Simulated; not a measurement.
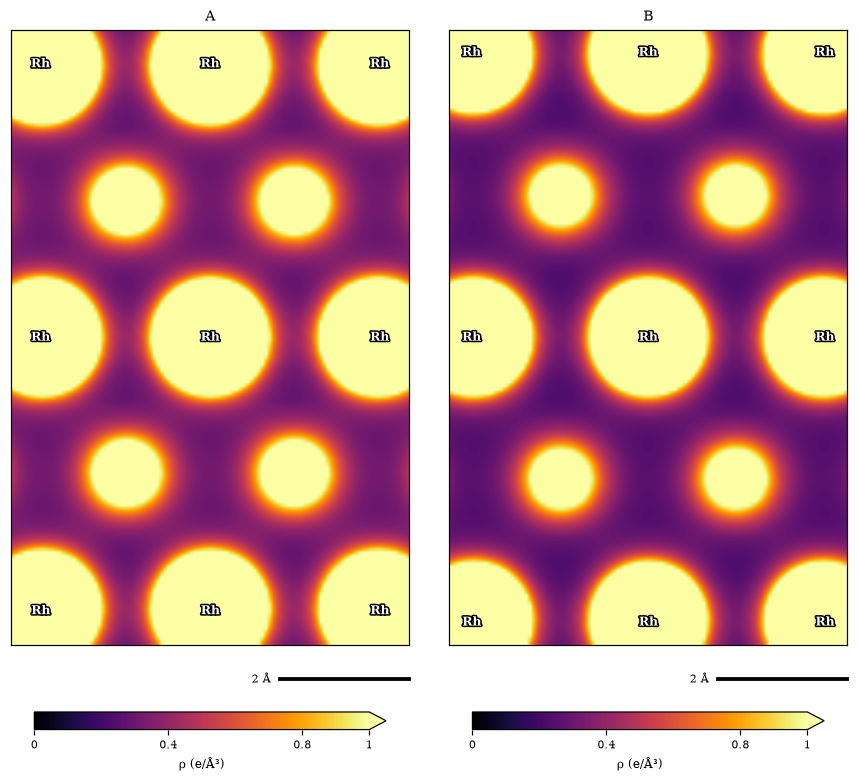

Rh. The valence electron density of two cells that differ in size, on the (101̄) plane of each (indices in the axes of the calculation cell), at one length scale and on one colour scale; one has 12.7 and the other 14.3 Å³ an atom.

Level of theory: DFT, r2SCAN, plane waves (500 eV) with PAW, scalar-relativistic.

In a PAW calculation such maps are meaningful between the atoms, not at the nuclei.

Which is the denser cell? Describe the effect of the change.

Panel A is the smaller cell, by 12 % in volume. From the larger cell to the smaller, one Rh–Rh contact goes from 2.74 to 2.63 Å, and the density at its midpoint from 0.34 to 0.42 e/Å³; the pressure goes from −10 to 29 GPa.

Run times: of two timed runs behind this (r2SCAN equation of state; inputs of 2 atoms), the shorter needed 2.5 min of wall time and the longer 3.6 min, on 2 threads of Arm Neoverse V1. The hosts were shared with other jobs. The program was a development build.
